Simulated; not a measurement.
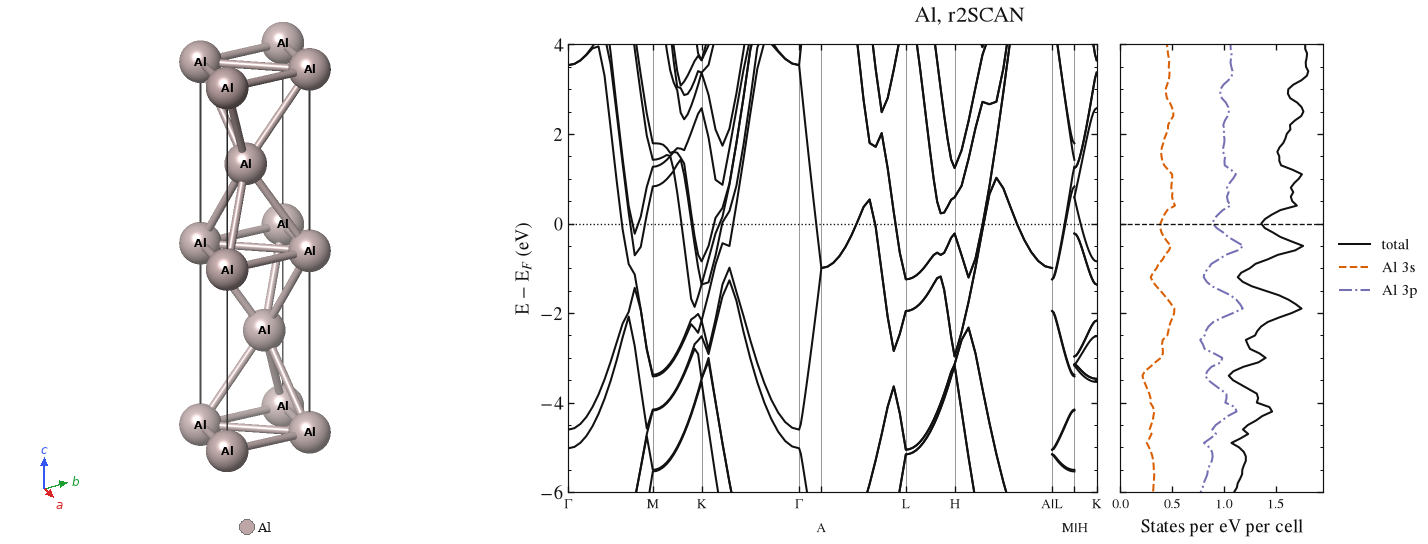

Band structure and density of states, beside the structure. Energies are counted from the Fermi level. The partial curves are projected on Löwdin-orthogonalised atomic shells.

The input:

```
crystal:
  lattice:
    - [2.8546073076, 0.0, 0.0]
    - [-1.4273036538, 2.4721624462, 0.0]
    - [0.0, 0.0, 9.3852790666]
  atoms:
    - { symbol: Al, position: [0.0, 0.0, 0.5] }
    - { symbol: Al, position: [0.6666666667, 0.3333333333, 0.75] }
    - { symbol: Al, position: [0.0, 0.0, 0.0] }
    - { symbol: Al, position: [0.3333333333, 0.6666666667, 0.25] }
basis:
  ecutwfc: 500
kpoints:
  mp_grid: { grid: [18, 18, 6] }
  band_path:
    path:
      - [[0.0, 0.0, 0.0], [0.5, 0.0, 0.0], [0.33333333, 0.33333333, 0.0], [0.0, 0.0, 0.0], [0.0, 0.0, 0.5], [0.5, 0.0, 0.5], [0.33333333, 0.33333333, 0.5], [0.0, 0.0, 0.5]]
      - [[0.5, 0.0, 0.5], [0.5, 0.0, 0.0]]
      - [[0.33333333, 0.33333333, 0.5], [0.33333333, 0.33333333, 0.0]]
    npoints: 14
hamiltonian:
  xc: r2scan
scf:
  occupations: { method: gaussian, width: 0.1 }
  n_extra_bands: 10
output:
  forces: true
  stress: true
  eigenvalues: true
  populations: true
  dos: { projected: true, de: 0.02, nscf_kmesh: { grid: [22, 22, 8] } }
  bader: true
  write_density: true
  write_potential: true
  elf: true
  volumetric_format: npy
```

Launched with:
```bash
dft run input.yaml --threads 1 --pin off --max-ram 2560MiB --backend cpu --events-out ev --progress --plain --runs-dir out
```

Metal, semiconductor or insulator?

Answer. A metal: 5 bands cross the Fermi level along this path.

What is the density of states at the Fermi level?

Answer. The density of states at the Fermi level is about 1.4 per eV and cell (mean within 0.25 eV), or 0.35 per atom.

Run time: the r2SCAN single point behind this (4 atoms in its input) took 50 s (wall time) on one thread of Intel Xeon at 2.7 GHz, with a peak memory of 0.63 GiB. The host was shared, and the program was a development build.
